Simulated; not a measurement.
# Run report: Zr3O, geometry relaxation (part 1 of 2)

The run: geometry relaxation of Zr3O (Pm-3n, 8 atoms in the cell). Method and program: DFT, PBE, plane waves, PAW, no spin polarisation.

The structure was made by swapping elements on the sites of another compound; it need not be a known phase. Some settings of this run were made unusual or wrong on purpose. Figures and captions count atoms from 1; the log counts them from 0 in places.

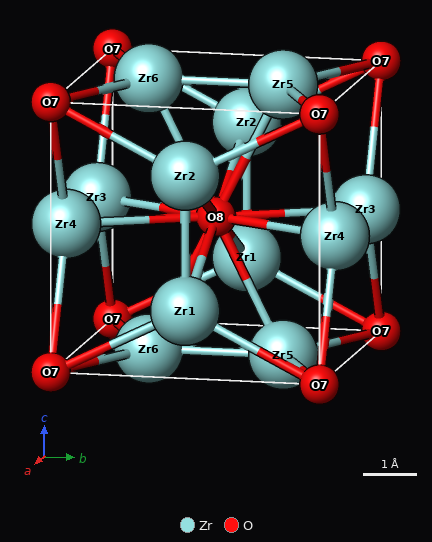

Fig. 1: The structure as given in the input (ball-and-stick view of the cell of the calculation, seen slightly off an axis; atoms are numbered from 1 in the order of the input).

## The input
```yaml
crystal:
  lattice:
    - [5.2724948042, 0.0, 0.0]
    - [0.0, 5.2724948042, 0.0]
    - [0.0, 0.0, 5.2724948042]
  atoms:
    - { symbol: Zr, position: [0.0, 0.5, 0.25] }
    - { symbol: Zr, position: [0.0, 0.5, 0.75] }
    - { symbol: Zr, position: [0.25, 0.0, 0.5] }
    - { symbol: Zr, position: [0.75, 0.0, 0.5] }
    - { symbol: Zr, position: [0.5, 0.75, 0.0] }
    - { symbol: Zr, position: [0.5, 0.25, 0.0] }
    - { symbol: O, position: [0.0, 0.0, 0.0] }
    - { symbol: O, position: [0.5, 0.5, 0.5] }
basis:
  ecutwfc: 420
kpoints:
  mp_grid: { grid: [8, 8, 8] }
hamiltonian:
  xc: pbe
scf:
  occupations: { method: fixed }
  max_iter: 100
output:
  forces: true
  eigenvalues: true
  stress: true
relax:
  adjacent_minimum: "off"
  f_tol: 0.01
  max_steps: 80
  cell: { stress_tol: 0.05 }
```

Launch command:
```bash
dft run input.yaml --threads 1 --pin off --max-ram 2560MiB --backend cpu --events-out ev --progress --plain --runs-dir out
```

## Output
```
The last accepted step is kept in [file] (removed where the run ends without a failure and the disk answers)
Engine: dft, aarch64-unknown-linux-gnu
Pseudopotentials: kind: paw
Pseudopotential: Zr, paw, valence charge 12, recommended cutoff 420 eV (normal), Zr.paw
Pseudopotential: O, paw, valence charge 6, recommended cutoff 420 eV (normal), O.paw
Functional definition: PBE
  parameter kappa = 0.804
  parameter beta = 0.06672455060314922
  exchange = pbe_x(kappa = kappa, mu = beta*pi^2/3)
  correlation = pbe_c(beta = beta)
Crystal: 8 atoms, lattice volume = 146.571 Å³
Basis set: ecut = 420 eV, 2897 PW (Γ), exchange–correlation on 72×72×72 points (8 copies of the dense FFT grid, shifted against one another)
Bands: 51, of which v1, the nominal top of the filled ones, is band 42 counted from 1 (41 counted from 0)
Symmetry: 48 space group operations
Space group: Pm-3n (ITA 223), of the structure as read, at distance tolerance 5.3e-5 Å
k-points: 35 of 512
Non-local potential: Zr, projectors of the file, l = 0: 3, l = 1: 2, l = 2: 2, l = 3: 2
Non-local potential: O, projectors of the file, l = 0: 2, l = 1: 2, l = 2: 1
PAW form: soft (Blöchl's): semilocal exchange-correlation on the pseudo side does not see the compensation charge
PAW one-centre angular grid: Zr, 590 points (default); XC on 64 Gauss nodes
PAW one-centre angular grid: O, 110 points (default); XC on 64 Gauss nodes
Initial density: superposition of atomic densities (neutral atoms: chi_scale 0, normalization atom), corrected by the library's trained network
Initial wavefunctions: pseudopotential atomic-orbital guess
Functional: x = pbe(κ = 0.804, μ = 0.2195149727645171), c = pbe(β = 0.06672455060314922)
SCF iter   1: F=—  HF=-26232.493766 eV  |F-HF|=—  |Δ(HF+E_count)|=         —  Δρ=7.99e-3  dr2=1.65e-1  ethr=1.77e-3  ⟨swp⟩=3.7  Hψ=5956  notcnv=0  defer=185
preconditioner: auto → Resta (q_TF=auto, 2.487 Å⁻¹)  ε∞=13.7  [insulator: Δε(μ)=0.000 eV  Ē_g=5.164 eV  n_scr=32 (ndim 8)  ℏωp=18.4 eV  f_vac=0.000  ε∞_Penn≈13.7]
SCF iter   2: F=—  HF=-26232.476548 eV  |F-HF|=—  |Δ(HF+E_count)|=   1.72e-2  Δρ=6.47e-3  dr2=4.51e-2  ethr=1.96e-4  ⟨swp⟩=2.0  Hψ=2618  notcnv=0  defer=229
SCF iter   3: F=—  HF=-26232.473126 eV  |F-HF|=—  |Δ(HF+E_count)|=   3.42e-3  Δρ=3.42e-3  dr2=2.87e-2  ethr=5.36e-5  ⟨swp⟩=2.0  Hψ=2354  notcnv=0  defer=225
SCF iter   4: F=—  HF=-26232.469553 eV  |F-HF|=—  |Δ(HF+E_count)|=   3.57e-3  Δρ=7.81e-4  dr2=8.98e-4  ethr=3.42e-5  ⟨swp⟩=2.0  Hψ=2289  notcnv=0  defer=239
SCF iter   5: F=—  HF=-26232.469563 eV  |F-HF|=—  |Δ(HF+E_count)|=   9.82e-6  Δρ=2.85e-4  dr2=7.87e-5  ethr=1.07e-6  ⟨swp⟩=2.0  Hψ=2221  notcnv=0  defer=179
SCF iter   6: F=—  HF=-26232.469594 eV  |F-HF|=—  |Δ(HF+E_count)|=   3.11e-5  Δρ=4.03e-5  dr2=2.43e-6  ethr=9.37e-8  ⟨swp⟩=2.5  Hψ=2721  notcnv=0  defer=107
SCF iter   7: F=—  HF=-26232.469594 eV  |F-HF|=—  |Δ(HF+E_count)|=   5.51e-9  Δρ=1.19e-5  dr2=2.05e-7  ethr=2.90e-9  ⟨swp⟩=2.3  Hψ=2902  notcnv=0  defer=107
SCF iter   8: F=-26232.469594 eV  HF=-26232.469594 eV  |F-HF|=6.36e-9  |Δ(HF+E_count)|=   3.42e-8  Δρ=3.98e-6  dr2=2.06e-8  ethr=1.19e-10  ⟨swp⟩=11.2  Hψ=6921  notcnv=0
SCF 1 converged in 8 iterations: F = -26232.469594 eV  dr2 = 2.06e-8
  greatest PAW one-centre occupation: 0.996 electrons in one spin orbital (limit 2), on the Zr atom at site 3 (counted from 0), in its partial waves of l = 0
relax step   1: F+E_penalty+E_count = -26232.46959384 eV  Δ(F+E_penalty+E_count) = +0.000e0 eV  max|allowed force component| = 1.120e-17 eV/Å  Δτ_max = 0.0000 Å  P = +2.037 GPa  Ω = 146.571 Å³  (8 SCF iters, dr2 threshold 1.00e-7 eV, accepted)
Crystal: 8 atoms, lattice volume = 155.788 Å³
Basis set: ecut = 420 eV, 2969 PW (Γ), exchange–correlation on 72×72×72 points (8 copies of the dense FFT grid, shifted against one another)
Initial density: handed on by an earlier stage of this run
Initial wavefunctions: those handed on with the density
iter 1 solved again at ethr=8.91e-4 eV; its pass at ethr=3.10e-3 eV (dr2=7.49e-1 eV) is discarded
SCF iter   1: F=—  HF=-26232.524038 eV  |F-HF|=—  |Δ(HF+E_count)|=         —  Δρ=1.70e-2  dr2=7.50e-1  ethr=8.91e-4  ⟨swp⟩=1.0  Hψ=6809  notcnv=0  defer=108
preconditioner: auto → Resta (q_TF=auto, 2.461 Å⁻¹)  ε∞=25.5  [insulator: Δε(μ)=0.000 eV  Ē_g=3.398 eV  n_scr=32 (ndim 8)  ℏωp=16.8 eV  f_vac=0.000  ε∞_Penn≈25.5]
SCF iter   2: F=—  HF=-26232.463265 eV  |F-HF|=—  |Δ(HF+E_count)|=   6.08e-2  Δρ=1.64e-2  dr2=3.27e-1  ethr=8.91e-4  ⟨swp⟩=2.0  Hψ=2367  notcnv=0  defer=217
SCF iter   3: F=—  HF=-26232.418988 eV  |F-HF|=—  |Δ(HF+E_count)|=   4.43e-2  Δρ=2.97e-3  dr2=3.34e-2  ethr=3.89e-4  ⟨swp⟩=2.0  Hψ=2515  notcnv=0  defer=209
SCF iter   4: F=—  HF=-26232.410119 eV  |F-HF|=—  |Δ(HF+E_count)|=   8.87e-3  Δρ=1.84e-3  dr2=5.64e-3  ethr=3.97e-5  ⟨swp⟩=2.0  Hψ=2305  notcnv=0  defer=239
SCF iter   5: F=—  HF=-26232.409529 eV  |F-HF|=—  |Δ(HF+E_count)|=   5.90e-4  Δρ=1.96e-4  dr2=1.27e-4  ethr=6.71e-6  ⟨swp⟩=2.0  Hψ=2259  notcnv=0  defer=228
SCF iter   6: F=—  HF=-26232.409876 eV  |F-HF|=—  |Δ(HF+E_count)|=   3.47e-4  Δρ=9.69e-5  dr2=2.97e-5  ethr=1.51e-7  ⟨swp⟩=2.0  Hψ=1904  notcnv=0  defer=123
SCF iter   7: F=—  HF=-26232.409872 eV  |F-HF|=—  |Δ(HF+E_count)|=   3.54e-6  Δρ=3.48e-5  dr2=3.17e-6  ethr=3.53e-8  ⟨swp⟩=2.0  Hψ=2014  notcnv=0  defer=125
SCF iter   8: F=-26232.409872 eV  HF=-26232.409872 eV  |F-HF|=9.80e-9  |Δ(HF+E_count)|=   4.45e-7  Δρ=2.25e-6  dr2=1.30e-8  ethr=9.52e-10  ⟨swp⟩=9.9  Hψ=8086  notcnv=0
SCF 2 converged in 8 iterations: F = -26232.409872 eV  dr2 = 1.30e-8
  greatest PAW one-centre occupation: 0.996 electrons in one spin orbital (limit 2), on the Zr atom at site 5 (counted from 0), in its partial waves of l = 0
relax step   2: F+E_penalty+E_count = -26232.40987196 eV  Δ(F+E_penalty+E_count) = +5.972e-2 eV  max|allowed force component| = 3.498e-17 eV/Å  Δτ_max = 0.0000 Å  P = -3.399 GPa  Ω = 155.788 Å³  energy of the carried Pulay correction = -1.086e-2 eV  (8 SCF iters, dr2 threshold 8.00e-7 eV, rejected (line search))
Crystal: 8 atoms, lattice volume = 149.894 Å³
Basis set: ecut = 420 eV, 2945 PW (Γ), exchange–correlation on 72×72×72 points (8 copies of the dense FFT grid, shifted against one another)
iter 1 solved again at ethr=3.43e-4 eV; its pass at ethr=3.10e-3 eV (dr2=2.88e-1 eV) is discarded
SCF iter   1: F=—  HF=-26232.524478 eV  |F-HF|=—  |Δ(HF+E_count)|=         —  Δρ=1.07e-2  dr2=2.85e-1  ethr=3.43e-4  ⟨swp⟩=1.0  Hψ=6682  notcnv=0  defer=108
preconditioner: auto → Resta (q_TF=auto, 2.477 Å⁻¹)  ε∞=14.5  [insulator: Δε(μ)=0.000 eV  Ē_g=4.951 eV  n_scr=32 (ndim 8)  ℏωp=18.2 eV  f_vac=0.000  ε∞_Penn≈14.5]
SCF iter   2: F=—  HF=-26232.507369 eV  |F-HF|=—  |Δ(HF+E_count)|=   1.71e-2  Δρ=1.09e-2  dr2=1.45e-1  ethr=3.39e-4  ⟨swp⟩=2.0  Hψ=2355  notcnv=0  defer=221
SCF iter   3: F=—  HF=-26232.487136 eV  |F-HF|=—  |Δ(HF+E_count)|=   2.02e-2  Δρ=1.82e-3  dr2=7.96e-3  ethr=1.72e-4  ⟨swp⟩=2.0  Hψ=2535  notcnv=0  defer=212
SCF iter   4: F=—  HF=-26232.484586 eV  |F-HF|=—  |Δ(HF+E_count)|=   2.55e-3  Δρ=4.08e-4  dr2=5.04e-4  ethr=9.48e-6  ⟨swp⟩=2.0  Hψ=2383  notcnv=0  defer=240
SCF iter   5: F=—  HF=-26232.484521 eV  |F-HF|=—  |Δ(HF+E_count)|=   6.52e-5  Δρ=1.00e-4  dr2=9.41e-6  ethr=6.01e-7  ⟨swp⟩=2.0  Hψ=2209  notcnv=0  defer=114
SCF iter   6: F=—  HF=-26232.484654 eV  |F-HF|=—  |Δ(HF+E_count)|=   1.33e-4  Δρ=3.11e-5  dr2=2.07e-6  ethr=1.12e-8  ⟨swp⟩=2.4  Hψ=2199  notcnv=0  defer=107
SCF iter   7: F=—  HF=-26232.484653 eV  |F-HF|=—  |Δ(HF+E_count)|=   6.89e-7  Δρ=1.64e-6  dr2=2.81e-9  ethr=2.46e-9  ⟨swp⟩=2.0  Hψ=2200  notcnv=0  defer=107
SCF iter   8: F=—  HF=-26232.484653 eV  |F-HF|=—  |Δ(HF+E_count)|=   6.93e-9  Δρ=3.70e-7  dr2=1.64e-10  ethr=3.34e-12  ⟨swp⟩=2.2  Hψ=3097  notcnv=1  defer=107
SCF iter   9: F=-26232.484653 eV  HF=-26232.484653 eV  |F-HF|=3.64e-12  |Δ(HF+E_count)|=  2.91e-11  Δρ=4.13e-8  dr2=1.57e-12  ethr=1.00e-12  ⟨swp⟩=10.0  Hψ=8232  notcnv=0
SCF 3 converged in 9 iterations: F = -26232.484653 eV  dr2 = 1.57e-12
  greatest PAW one-centre occupation: 0.996 electrons in one spin orbital (limit 2), on the Zr atom at site 1 (counted from 0), in its partial waves of l = 0
relax step   3: F+E_penalty+E_count = -26232.48465312 eV  Δ(F+E_penalty+E_count) = -1.506e-2 eV  max|allowed force component| = 7.517e-17 eV/Å  Δτ_max = 0.0000 Å  P = -0.164 GPa  Ω = 149.894 Å³  energy of the carried Pulay correction = -3.994e-3 eV  (9 SCF iters, accepted)
Crystal: 8 atoms, lattice volume = 149.634 Å³
iter 1 solved again at ethr=6.75e-7 eV; its pass at ethr=3.10e-3 eV (dr2=5.67e-4 eV) is discarded
SCF iter   1: F=—  HF=-26232.485060 eV  |F-HF|=—  |Δ(HF+E_count)|=         —  Δρ=4.68e-4  dr2=5.52e-4  ethr=6.75e-7  ⟨swp⟩=1.0  Hψ=5005  notcnv=0  defer=107
preconditioner: auto → Resta (q_TF=auto, 2.478 Å⁻¹)  ε∞=14.2  [insulator: Δε(μ)=0.000 eV  Ē_g=5.020 eV  n_scr=32 (ndim 8)  ℏωp=18.2 eV  f_vac=0.000  ε∞_Penn≈14.2]
SCF iter   2: F=—  HF=-26232.485018 eV  |F-HF|=—  |Δ(HF+E_count)|=   4.25e-5  Δρ=4.43e-4  dr2=2.26e-4  ethr=6.57e-7  ⟨swp⟩=2.0  Hψ=2307  notcnv=0  defer=128
SCF iter   3: F=—  HF=-26232.484985 eV  |F-HF|=—  |Δ(HF+E_count)|=   3.33e-5  Δρ=8.04e-5  dr2=1.91e-5  ethr=2.69e-7  ⟨swp⟩=2.0  Hψ=2288  notcnv=0  defer=107
SCF iter   4: F=—  HF=-26232.485095 eV  |F-HF|=—  |Δ(HF+E_count)|=   1.11e-4  Δρ=1.39e-5  dr2=4.09e-7  ethr=2.27e-8  ⟨swp⟩=2.0  Hψ=2238  notcnv=0  defer=107
SCF iter   5: F=-26232.485095 eV  HF=-26232.485095 eV  |F-HF|=2.14e-9  |Δ(HF+E_count)|=   4.57e-8  Δρ=2.99e-6  dr2=8.95e-9  ethr=7.97e-11  ⟨swp⟩=7.5  Hψ=8263  notcnv=0
SCF 4 converged in 5 iterations: F = -26232.485095 eV  dr2 = 8.95e-9
relax step   4: F+E_penalty+E_count = -26232.48509518 eV  Δ(F+E_penalty+E_count) = -4.421e-4 eV  max|allowed force component| = 3.708e-17 eV/Å  Δτ_max = 0.0000 Å  P = +0.001 GPa  Ω = 149.634 Å³  energy of the carried Pulay correction = -3.685e-3 eV  (5 SCF iters, dr2 threshold 6.70e-8 eV, accepted)
Initial wavefunctions: pseudopotential atomic-orbital guess (no wavefunctions were taken with the density)
iter 1 solved again at ethr=8.41e-8 eV; its pass at ethr=3.10e-3 eV (dr2=7.06e-5 eV) is discarded
SCF iter   1: F=—  HF=-26232.489087 eV  |F-HF|=—  |Δ(HF+E_count)|=         —  Δρ=1.20e-4  dr2=3.41e-6  ethr=8.41e-8  ⟨swp⟩=3.2  Hψ=10943  notcnv=0  defer=236
preconditioner: auto → Resta (q_TF=auto, 2.478 Å⁻¹)  ε∞=14.1  [insulator: Δε(μ)=0.000 eV  Ē_g=5.038 eV  n_scr=32 (ndim 8)  ℏωp=18.2 eV  f_vac=0.000  ε∞_Penn≈14.1]
SCF iter   2: F=—  HF=-26232.489229 eV  |F-HF|=—  |Δ(HF+E_count)|=   1.42e-4  Δρ=6.74e-5  dr2=3.57e-6  ethr=4.06e-9  ⟨swp⟩=2.0  Hψ=2304  notcnv=0  defer=184
SCF iter   3: F=—  HF=-26232.489233 eV  |F-HF|=—  |Δ(HF+E_count)|=   4.00e-6  Δρ=4.04e-5  dr2=2.88e-7  ethr=4.06e-9  ⟨swp⟩=2.0  Hψ=2218  notcnv=0  defer=184
SCF iter   4: F=—  HF=-26232.489236 eV  |F-HF|=—  |Δ(HF+E_count)|=   3.03e-6  Δρ=1.11e-5  dr2=2.65e-8  ethr=3.43e-10  ⟨swp⟩=2.0  Hψ=2174  notcnv=0  defer=185
SCF iter   5: F=—  HF=-26232.489237 eV  |F-HF|=—  |Δ(HF+E_count)|=   2.12e-7  Δρ=1.61e-6  dr2=5.82e-10  ethr=3.16e-11  ⟨swp⟩=2.0  Hψ=2245  notcnv=0  defer=184
SCF iter   6: F=-26232.489237 eV  HF=-26232.489237 eV  |F-HF|=2.55e-11  |Δ(HF+E_count)|=   4.78e-9  Δρ=1.23e-7  dr2=1.26e-11  ethr=1.00e-12  ⟨swp⟩=11.4  Hψ=7591  notcnv=0
WARN: a fill by count may have filled part of one level: at k-index 0 the highest filled band, 13.860595 eV, and the lowest empty band, 13.860595 eV, stand 1.776e-15 eV apart, within the solve's uncertainty, 8.944e-6 eV. If they are one level, whatever splits it, however little, can move the result. A smearing (`scf.occupations.method` with a `width`) well over the split that the run's distortions make, where the deck can take one, can fill the level evenly. On an open shell (a free atom, a radical) an even fill, a smearing's or one that the run's symmetry operations hold, can lie tenths of an eV above a state that splits the level, and an energy difference taken against it is then off by as much. To look for that state on an open shell, re-run with `crystal.symmetry.detect: false`, without `crystal.symmetry.time_reversal: true` (on a non-collinear deck from a starting moment too), where the deck allows it, and compare the energies; that run can end on one of several states, or fail to converge. If the gap is true, a tighter SCF threshold (`scf.convergence.dr2_threshold`, or `saddle.dr2_threshold`, `phonons.dr2_threshold` by `fd` or `hamiltonian.hubbard.lr.dr2_threshold` where that key governs the SCF) lowers that uncertainty; where it stays it is the eigensolver's: a larger `scf.n_extra_bands` or, on support functions, `scf.eigensolver.kind: davidson` lowers it. See `scf.occupations.method`, Limitations, in the input reference
SCF 5 converged in 6 iterations: F = -26232.489237 eV  dr2 = 1.26e-11
relax step   5: F+E_penalty+E_count = -26232.48923670 eV  Δ(F+E_penalty+E_count) = -4.142e-3 eV  max|allowed force component| = 3.383e-17 eV/Å  Δτ_max = 0.0000 Å  P = +0.046 GPa  Ω = 149.634 Å³  stress off target by 4.60e-2 GPa  SCF on the basis re-selected at this cell (its energy is not comparable with the rows above)  (6 SCF iters)
```

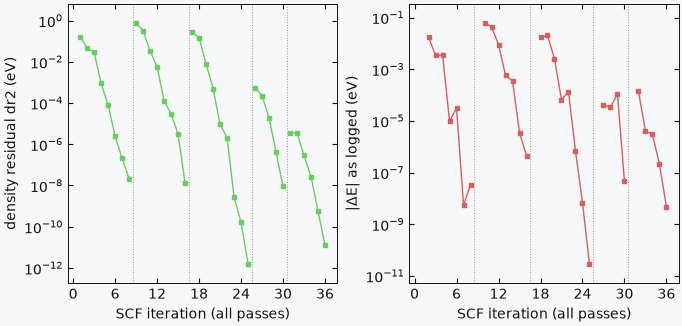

Fig. 2: Convergence of the self-consistent field: density residual dr2 and size of the energy change against the SCF iteration. The dotted lines part the SCF passes of the relaxation: geometry steps, rejected trials and re-solves on a re-selected basis. The 5 passes take 5 to 9 iterations each, 36 in all.

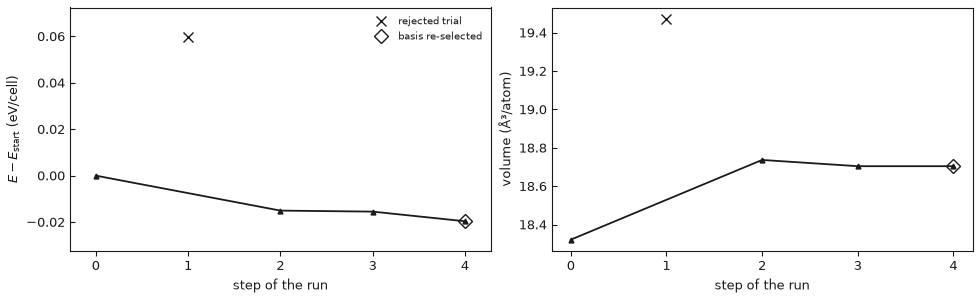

Fig. 3: Progress of the relaxation, step by step (the first geometry is step 0 here and step 1 in the log).

Time and hardware: the run behind this (8 atoms in its input) took 77 s on one thread of Arm Neoverse V2, with a peak memory of 0.48 GiB. The host was shared with other jobs. The program was a development build.
